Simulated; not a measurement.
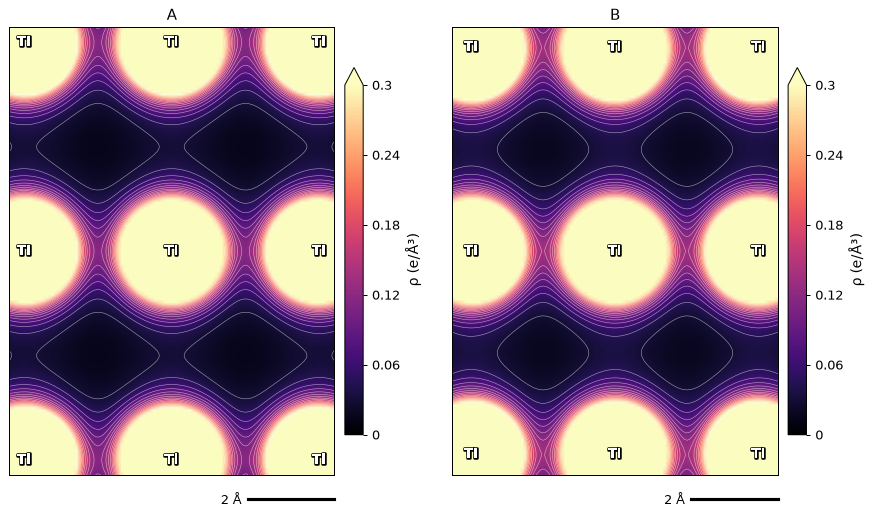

Tl. The valence electron density of two cells that differ in size, on the (011) plane of each (indices in the axes of the calculation cell), at one length scale and on one colour scale; one has 37.1 and the other 40.1 Å³ an atom.

Computed with DFT, RPBE, plane waves (420 eV) with PAW, scalar-relativistic.

Core electrons are frozen (PAW), and the valence fields are smoothed inside the atomic spheres.

Question: Which is the denser cell? Describe the effect of the change.

Answer: Panel B is the smaller cell, by 7 % in volume. From the larger cell to the smaller, the shortest Tl–Tl contact goes from 3.42 to 3.34 Å, and the density at its midpoint from 0.12 to 0.13 e/Å³.

Cost: of two timed runs behind this, the shorter needed 0.86 s of wall time and the longer 1.4 s, on 2 threads (processor not recorded). Among them: RPBE equation of state, 0.86 s. The program was a development build.
